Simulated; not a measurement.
Take the following structure.

```
Nb
1.0
     3.23734    0.00000    0.00000
     0.00000    3.23734    0.00000
     0.00000    0.00000    3.23734
Nb
2
Direct
  0.00000 0.00000 0.00000
  0.50000 0.50000 0.50000
```

Q: Interpret the file: composition, symmetry and coordination.

A: The element is niobium. The space group is Im-3m (No. 229); the lattice is body-centred cubic. The arrangement is known as body-centred cubic (W type). The cell holds two atoms. Each Nb atom is coordinated by eight Nb in a cubic arrangement at 2.80 Å. Some metal-metal contacts may not be counted. The bonds build a three-dimensional framework.

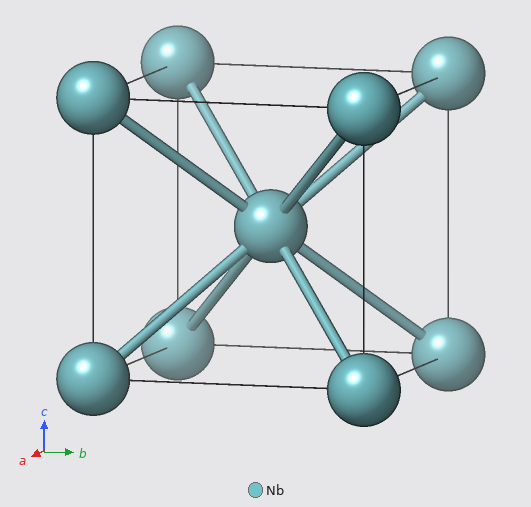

Shown here is a ball-and-stick view of the crystal, taken slightly off an axis. The edges of the conventional unit cell are marked.

Source of the structure: the standard structure of this element. The cell was then set to another volume. It was run through an electronic-structure code as a DFT input.

Run time: the LDA single point behind this took 0.53 s on 4 threads (processor not recorded). The program was a development build.
